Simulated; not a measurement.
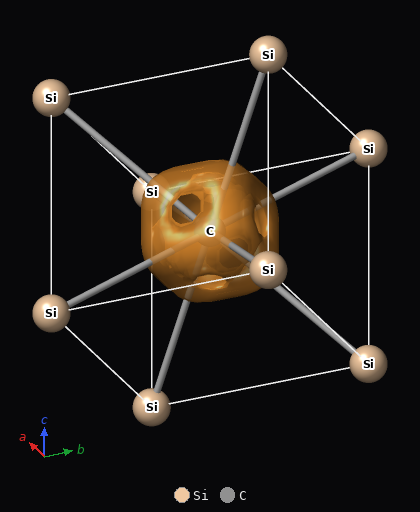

Figure 1: SiC. Isosurface of the ELF at 0.75 (orange), seen at an oblique angle. Core shells and regions of very low density are left out. Sticks mark near contacts.

Space group Pm-3m; a cell that goes back to a database of computed crystals (as listed there, or changed since), not necessarily the ambient phase; started from the CsCl-221 prototype, which need not be the ambient phase.

Theory: DFT, r2SCAN+rVV10, plane waves, PAW.

In a PAW calculation such maps are meaningful between the atoms, not at the nuclei.

### Describe the localisation domains.

At this value the surface marks out one region wrapped around C (its valence shell), counted in one cell of 2 atoms. Regions shared between cells count once. Along the contacts the grid gives the following. Si–C (2.27 Å): the ELF peaks at about 0.80 between the atoms.

The r2SCAN+rVV10 relaxation behind this (2 atoms in its input) took 2.9 s (wall time) on 2 threads of AMD EPYC 7R13 (Zen 3), with a peak memory of 0.56 GiB. The host was shared, so the time is rough. The program was a development build.
